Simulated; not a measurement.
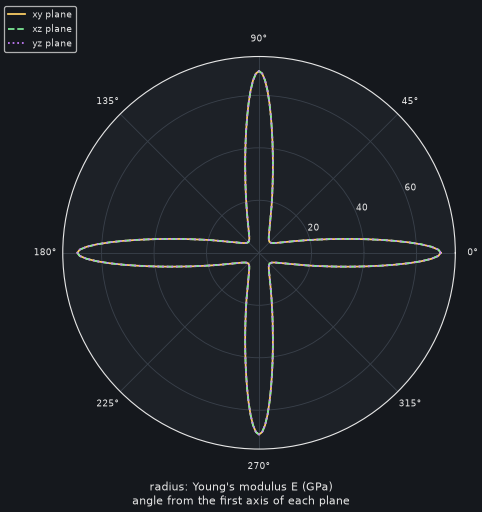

The figure shows the Young's modulus as a function of direction in the xy, xz and yz planes.

Calculation: elastic stress-strain coefficients at zero temperature from small strains of the given cell, Voigt order xx yy zz yz xz xy, Cartesian axes of the cell vectors; plane waves with PAW datasets, Γ-centred k mesh. Level: PBEsol, no spin polarisation.

Question: For which of these solids was it computed?
A. SrO, Pm-3m (No. 221), 13.8 Å³/atom, ions relaxed
B. TlBr, Fm-3m (No. 225), 32.8 Å³/atom, ions relaxed
C. CaS, Fm-3m (No. 225), 21.2 Å³/atom, ions relaxed

Answer: B, TlBr: E along x, y, z: 69.3, 69.3, 69.3 GPa. The others give: CaS, E along x, y, z: 169, 169, 169 GPa; SrO, E along x, y, z: 340, 340, 340 GPa.

Timing: 3 timed runs behind this (PBEsol elastic-constant; inputs of 2 atoms) took 8.2 to 16 s of wall time each, on one thread of Arm Neoverse V2. The hosts were shared, so the times are rough. The program was a development build.
